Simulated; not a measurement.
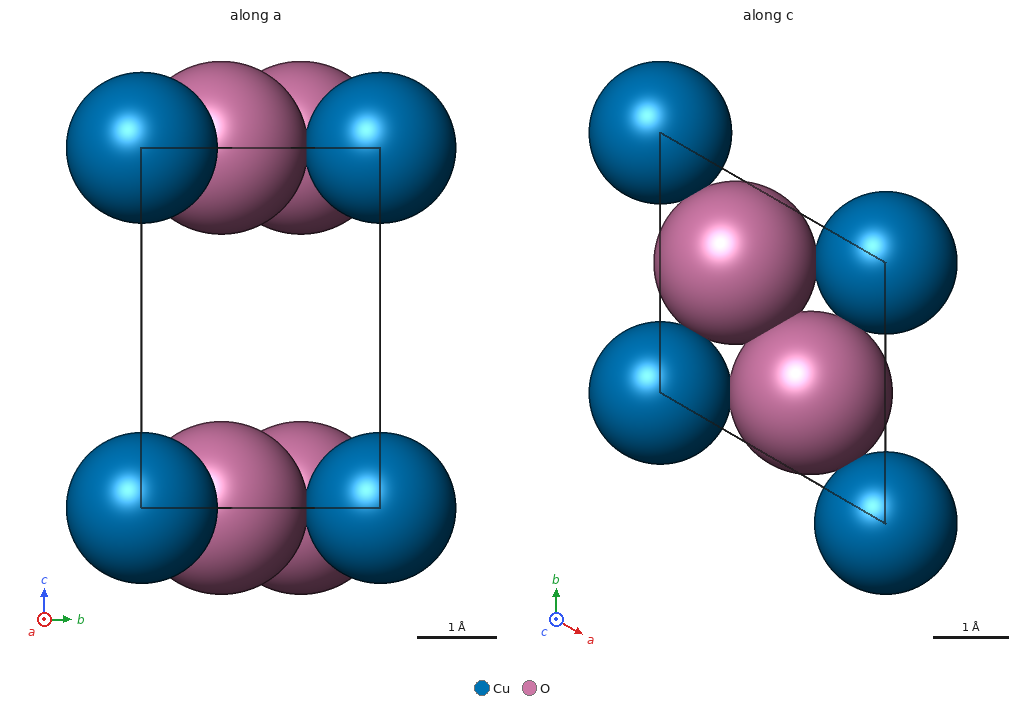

Crystal structure, space-filling style, seen along the a axis and along the c axis. The lines enclose the conventional unit cell; boundary atoms appear with their images.

CuO$_{2}$, space group P6/mmm (No. 191), a = 3.51 Å, b = 3.51 Å, c = 4.59 Å, α = 90.00°, β = 90.00°, γ = 120.00°.

Method used: DFT PBE, scalar-relativistic, plane waves, PAW. It ran with a basis cut at 420 eV, k-point mesh 18×18×10, Gaussian smearing of 0.1 eV, no spin polarisation.

### Is it conducting or gapped at this level?

No gap: in this calculation bands cross the Fermi level.

### Give the pressure and its sign.

The computed pressure is 0.0 GPa, close to zero.

Its origin is a random cell made by a generator, so it need not be a real form of the compound. Earlier steps of the study may have refined or changed the cell and positions. It went into a calculation with the program.

The PBE single point behind this (3 atoms in its input) took 24 s on one thread of Intel Xeon 6975P-C (Granite Rapids), with a peak memory of 0.56 GiB. The host was shared, and the program was a development build.
